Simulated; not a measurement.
## What a change does: single-point calculation on LuGe2Pd2

System: LuGe2Pd2 (I4/mmm, 5 atoms in the cell).
Method of run A: DFT with PBE, PAW plane waves, no spin polarisation.

The structure is a generated one, with these elements put on the sites of a known structure type; it need not be a known phase. Text and figures count atoms from 1; the logs count them from 0 in places.

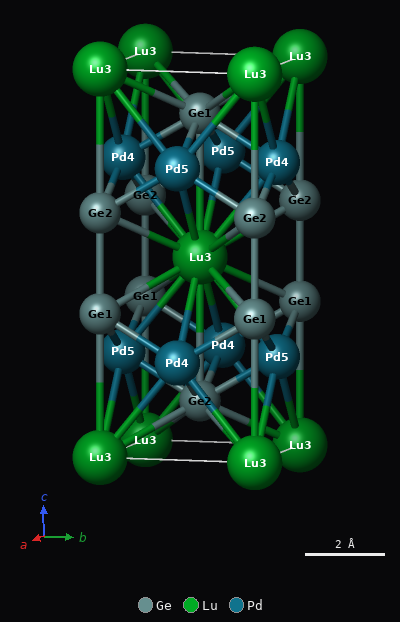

**Figure 1.** The structure (ball-and-stick view of the cell 2 times as large as that of the calculation, set on its symmetry axes, seen slightly off an axis; atoms are numbered from 1 in the order of the input).

The input, run A:
```yaml
crystal:
  lattice:
    - [0.0, 4.124431, 0.0]
    - [4.124431, 0.0, 0.0]
    - [2.062215, 2.062215, -5.00482]
  atoms:
    - { symbol: Ge, position: [0.37, 0.37, 0.26] }
    - { symbol: Ge, position: [0.63, 0.63, 0.74] }
    - { symbol: Lu, position: [0.0, 0.0, 0.0] }
    - { symbol: Pd, position: [0.75, 0.25, 0.5] }
    - { symbol: Pd, position: [0.25, 0.75, 0.5] }
  symmetry: { tolerance: 0.0003 }
kpoints:
  mp_grid: { grid: [5, 5, 5], shift: [0, 0, 0] }
magnetization:
  spin_polarized: false
scf:
  occupations: { method: cold, width: 0.012 }
hamiltonian:
  pseudopotentials: { kind: paw }
  xc: pbe
basis:
  ecutwfc: 420
output:
  forces: true
  stress: true
  eigenvalues: true
```

Launched with:
```bash
dft run input.yaml --threads 1 --pin off --max-ram 2560MiB --backend cpu --events-out ev --progress --plain --runs-dir out
```

Hardware: 1 thread of an x86-64 CPU, shared host.

Output, shortened to warnings, some set-up lines, iterations and results (run A):
```
Basis set: ecut = 420 eV, 1677 PW (Γ), exchange–correlation on 60×60×80 points (8 copies of the dense FFT grid, shifted against one another)
Symmetry: 16 space group operations
k-points: 18 of 125
Initial density: superposition of atomic densities (neutral atoms: chi_scale 0, normalization atom), corrected by the library's trained network
[...]
SCF iter   1: F=—  HF=-37271.037709 eV  |F-HF|=—  |Δ(HF+E_count)|=         —  Δρ=3.30e-3  dr2=8.14e-3  ethr=1.77e-3  ⟨swp⟩=6.3  Hψ=3936  notcnv=0
SCF iter   2: F=—  HF=-37271.031933 eV  |F-HF|=—  |Δ(HF+E_count)|=   5.78e-3  S|Δr|=    0.00e0  Δρ=1.80e-3  dr2=2.65e-3  ethr=9.15e-6  ⟨swp⟩=3.5  Hψ=2435  notcnv=0  defer=49
SCF iter   3: F=—  HF=-37271.031483 eV  |F-HF|=—  |Δ(HF+E_count)|=   4.50e-4  S|Δr|=    0.00e0  Δρ=2.93e-4  dr2=7.56e-5  ethr=2.97e-6  ⟨swp⟩=2.1  Hψ=1495  notcnv=0  defer=31
SCF iter   4: F=—  HF=-37271.031476 eV  |F-HF|=—  |Δ(HF+E_count)|=   6.44e-6  S|Δr|=    0.00e0  Δρ=2.14e-4  dr2=3.14e-5  ethr=8.49e-8  ⟨swp⟩=3.0  Hψ=2198  notcnv=0  defer=31
SCF iter   5: F=—  HF=-37271.031432 eV  |F-HF|=—  |Δ(HF+E_count)|=   4.38e-5  S|Δr|=    0.00e0  Δρ=6.32e-5  dr2=2.44e-6  ethr=3.52e-8  ⟨swp⟩=3.0  Hψ=1893  notcnv=0  defer=31
SCF iter   6: F=—  HF=-37271.031432 eV  |F-HF|=—  |Δ(HF+E_count)|=   1.53e-7  S|Δr|=    0.00e0  Δρ=2.10e-5  dr2=2.88e-7  ethr=2.74e-9  ⟨swp⟩=2.1  Hψ=1676  notcnv=0  defer=31
SCF iter   7: F=-37271.031432 eV  HF=-37271.031432 eV  |F-HF|=5.99e-8  |Δ(HF+E_count)|=   1.73e-8  S|Δr|=    0.00e0  Δρ=7.47e-6  dr2=3.71e-8  ethr=1.12e-10  ⟨swp⟩=9.7  …
SCF 1 converged in 7 iterations: F = -37271.031432 eV  dr2 = 3.71e-8
SCF converged after 7 iterations
Stability not checked: this state was not tested for a lower state beside it, because cold or Methfessel-Paxton smearing, or corrected tetrahedra, fill the levels in a way that the test cannot read (fill_not_monotonic; see scf.lower_state_search)
Free energy (F): -37271.031432 eV
Harris-Foulkes:  -37271.031432 eV  (|F-HF|=5.99e-8)
Internal energy: -37271.031572 eV  (E = F + TS)
E sigma→0 (E₀):  -37271.031479 eV
Entropy (-TS):   0.000140 eV (0.028 meV/atom)
Fermi energy:    17.168976 eV
--- Per-component energies (eV) ---
  E_band       = -402.457862
  E_kinetic    = 1679.946963
  E_local      = -14362.987443  (includes V_loc(G=0)·N_el)
  E_nonlocal   = 1847.557393
  E_hartree    = 6093.245967
  E_xc         = -713.073318
  E_vxc        = -819.628050  (∫ρ·V_xc dr)
  E_paw        = -18915.770476  (= ΣΔE_a)
  E_vpaw       = -933.832591  (= ΣTr[D̂ρ^β])
  E_aug_tail   = 0.001059  (compensation charges beyond the density's cutoff)
  E_ewald      = -12899.951718
  E_smearing   = 0.000140  (= −TS)
  E_closure    = -0.000000  (closes the sum)
  Σ components = -37271.031432   (vs F -37271.031432, Δ=0.00e0)
--- Forces (eV/Å), atoms counted from 1 ---
  atom   1  Ge     0.00000013     0.00000013     2.68090830
  atom   2  Ge    -0.00000013    -0.00000013    -2.68090830
  atom   3  Lu     0.00000000     0.00000000     0.00000000
  atom   4  Pd     0.00000000    -0.00000000    -0.00000000
  atom   5  Pd    -0.00000000     0.00000000     0.00000000
  max |Σ_I F_I| component: 6.94e-17 eV/Å
--- Stress (GPa, compression-positive) ---
       16.874189      -0.000000      -0.000000
       -0.000000      16.874189      -0.000000
       -0.000000      -0.000000       7.969088
  P = ⅓ Tr σ = 13.9058 GPa (139.058 kbar)
```

The input of run B differs as follows (lines with − go, lines with + come):
```diff
-  occupations: { method: cold, width: 0.012 }
+  occupations: { method: methfessel_paxton, width: 0.15 }
+  eigensolver: { kind: davidson }
+  convergence: { dr2_threshold: 1.0e-05 }
```

How does run B compare with run A?

The free energy of run B is 0.20 meV per atom lower, which comes mainly from the change of smearing; a solver setting shouldn't move a converged energy. The SCF takes 6 iterations against 7.

Output, shortened to warnings, some set-up lines, iterations and results (run B):
```
Warning: scf.convergence.dr2_threshold = 1e-5 eV is looser than this run's default, which is 1e-7 eV or tighter. The error in the forces grows as the threshold's square root, so leave the key out unless less accurate forces are enough
Warning: output.stress: scf.convergence.dr2_threshold = 1e-5 eV is looser than the 5e-10 eV advised for a printed stress (1e-10 eV for each atom of the cell: 5). What an SCF threshold leaves in a stress goes as its square root, and in the free energy as the threshold itself, and one threshold admits the most on a small cell: of the crystals measured, under no hybrid functional and no lock of the …
Basis set: ecut = 420 eV, 1677 PW (Γ), exchange–correlation on 60×60×80 points (8 copies of the dense FFT grid, shifted against one another)
Symmetry: 16 space group operations
k-points: 18 of 125
Initial density: superposition of atomic densities (neutral atoms: chi_scale 0, normalization atom), corrected by the library's trained network
[...]
SCF iter   1: F=—  HF=-37271.032591 eV  |F-HF|=—  |Δ(HF+E_count)|=         —  Δρ=2.92e-3  dr2=5.88e-3  ethr=1.77e-3  ⟨swp⟩=6.9  Hψ=3937  notcnv=0
SCF iter   2: F=—  HF=-37271.032729 eV  |F-HF|=—  |Δ(HF+E_count)|=   1.39e-4  S|Δr|=    0.00e0  Δρ=1.56e-3  dr2=2.07e-3  ethr=6.61e-6  ⟨swp⟩=3.2  Hψ=2198  notcnv=0  defer=2
SCF iter   3: F=—  HF=-37271.032589 eV  |F-HF|=—  |Δ(HF+E_count)|=   1.41e-4  S|Δr|=    0.00e0  Δρ=6.55e-4  dr2=5.49e-4  ethr=2.33e-6  ⟨swp⟩=2.9  Hψ=1812  notcnv=0
SCF iter   4: F=—  HF=-37271.032489 eV  |F-HF|=—  |Δ(HF+E_count)|=   9.90e-5  S|Δr|=    0.00e0  Δρ=2.50e-4  dr2=5.41e-5  ethr=6.11e-8  ⟨swp⟩=3.0  Hψ=4197  notcnv=0
SCF iter   5: F=—  HF=-37271.032462 eV  |F-HF|=—  |Δ(HF+E_count)|=   2.74e-5  S|Δr|=    0.00e0  Δρ=1.60e-4  dr2=2.23e-5  ethr=6.08e-8  ⟨swp⟩=4.0  Hψ=2191  notcnv=0
SCF iter   6: F=-37271.032455 eV  HF=-37271.032459 eV  |F-HF|=3.76e-6  |Δ(HF+E_count)|=   3.26e-6  S|Δr|=    0.00e0  Δρ=7.09e-5  dr2=5.72e-6  ethr=2.51e-8  ⟨swp⟩=4.0  Hψ=2313 …
SCF 1 converged in 6 iterations: F = -37271.032455 eV  dr2 = 5.72e-6
  Residual-converged pass: ⟨swp⟩=3.1  Hψ=1937  notcnv=0  max |occ|·‖R‖ = 6.6e-5 eV (tolerance 6.7e-5 eV)  dr2=5.62e-6  dr2_onsite=1.67e-6  max |Δocc| = 1.2e-8
SCF converged after 6 iterations
Stability not checked: this state was not tested for a lower state beside it, because cold or Methfessel-Paxton smearing, or corrected tetrahedra, fill the levels in a way that the test cannot read (fill_not_monotonic; see scf.lower_state_search)
Free energy (F): -37271.032455 eV
Harris-Foulkes:  -37271.032459 eV  (|F-HF|=3.76e-6)
Internal energy: -37271.028852 eV  (E = F + TS)
E sigma→0 (E₀):  -37271.031554 eV
Entropy (-TS):   -0.003603 eV (-0.721 meV/atom)
Fermi energy:    17.207001 eV
--- Per-component energies (eV) ---
  E_band       = -402.395023
  E_kinetic    = 1679.891507
  E_local      = -14362.801580  (includes V_loc(G=0)·N_el)
  E_nonlocal   = 1847.567189
  E_hartree    = 6093.106610
  E_xc         = -713.067328
  E_vxc        = -819.619965  (∫ρ·V_xc dr)
  E_paw        = -18915.774591  (= ΣΔE_a)
  E_vpaw       = -933.797647  (= ΣTr[D̂ρ^β])
  E_aug_tail   = 0.001059  (compensation charges beyond the density's cutoff)
  E_ewald      = -12899.951718
  E_smearing   = -0.003603  (= −TS)
  E_closure    = 0.000000  (closes the sum)
  Σ components = -37271.032455   (vs F -37271.032455, Δ=0.00e0)
--- Forces (eV/Å), atoms counted from 1 ---
  atom   1  Ge     0.00000013     0.00000013     2.69491743
  atom   2  Ge    -0.00000013    -0.00000013    -2.69491743
  atom   3  Lu    -0.00000000     0.00000000     0.00000000
  atom   4  Pd     0.00000000    -0.00000000    -0.00000000
  atom   5  Pd    -0.00000000     0.00000000     0.00000000
  max |Σ_I F_I| component: 4.30e-16 eV/Å
--- Stress (GPa, compression-positive) ---
       16.823760      -0.000000      -0.000000
       -0.000000      16.823760      -0.000000
       -0.000000      -0.000000       8.188248
  P = ⅓ Tr σ = 13.9453 GPa (139.453 kbar)
```

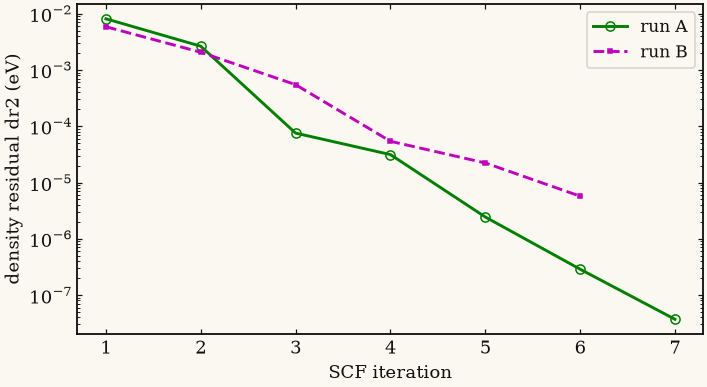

**Figure 2.** Convergence of the two runs: density residual dr2 against the SCF iteration. Run A takes 7 iterations in all, and run B takes 6.

The two runs side by side:

| quantity | run A | run B |
| --- | --- | --- |
| outcome | converged | converged |
| free energy per atom (eV) | −7454.2063 | −7454.2065 |
| pressure (GPa) | 13.91 | 13.95 |
| largest force (eV/Å) | 2.681 | 2.695 |
| SCF iterations | 7 | 6 |
| irreducible k-points | 18 | 18 |
| plane waves at Γ | 1677 | 1677 |
| wall time (shared host) | 2.8 s | 4.1 s |

For run B: These settings are looser than, or depart from, a standard set-up, so the numbers are not reference values for this system. Warnings: the SCF threshold is loose for the printed forces; the SCF threshold is looser than advised for the printed stress.
